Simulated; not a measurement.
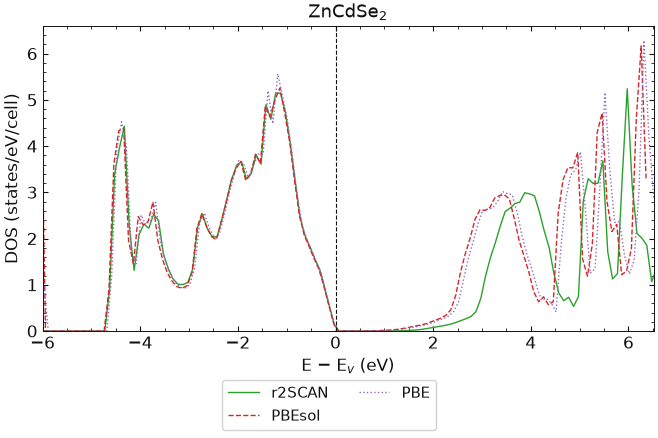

Total densities of states of ZnCdSe2, space group P3m1, 4 atoms in the cell, by three methods on the same cell. Each is counted from its own valence-band top.

Question: What changes from one method to the other?

Answer: r2SCAN gives a gap of 1.15 eV, PBEsol gives a gap of 0.52 eV and PBE gives a gap of 0.63 eV.

Settings. r2SCAN: DFT r2SCAN, scalar-relativistic, plane waves, PAW, no spin polarisation, 6×6×4 k mesh, 500 eV cutoff, Gaussian smearing of 0.02 eV. PBEsol: DFT PBEsol, scalar-relativistic, plane waves, PAW, no spin polarisation, 6×6×4 k mesh, 420 eV cutoff. PBE: DFT PBE, scalar-relativistic, plane waves, PAW, no spin polarisation, 6×6×4 k mesh, 420 eV cutoff, Gaussian smearing of 0.02 eV.

The structure is an invented one, so it need not be a known or stable phase.

Wall-clock times with 4 atoms in the input: PBE single point, 89 s; PBEsol single point, 1.8 min; r2SCAN single point, 2.1 min. They ran on one thread of Intel Xeon at 2.7 GHz. This isn't a like-for-like benchmark. The hosts were shared with other jobs. The program was a development build.
